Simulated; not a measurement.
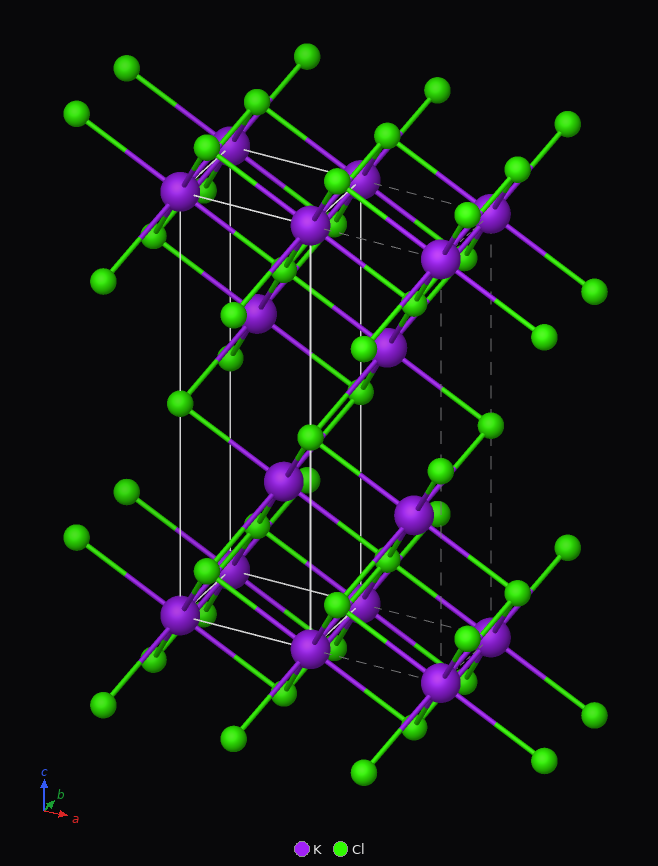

Shown here is a ball-and-stick view of the crystal, taken slightly off an axis. One conventional unit cell is drawn solid; the view covers 2×1×1 cells. Some neighbours outside the box are added.

KCl, space group R-3m (No. 166), a = 4.54 Å, b = 4.54 Å, c = 10.67 Å, α = 90.00°, β = 90.00°, γ = 120.00°.

Electronic-structure method: G0W0 on PBE, plane waves, PAW. Parameters: plane-wave cutoff 420 eV, k-points about 0.43 Å⁻¹ apart, no spin polarisation.

**Metal or not?**

An insulator with a GW gap of 7.83 eV on the k-mesh; by the Kohn–Sham levels that the GW step starts from, with a gap of 5.07 eV, direct.

The initial geometry was a structure type filled with these elements by a generator (whether the compound takes this form wasn't checked). Earlier steps of the study may have refined or changed the cell and positions. A calculation with the program used it as input.

Time and hardware: the run behind this (2 atoms in its input) took 45 s on 4 threads of Arm Neoverse V2, with a peak memory of 0.73 GiB. The host was shared with other jobs. The program was a development build.
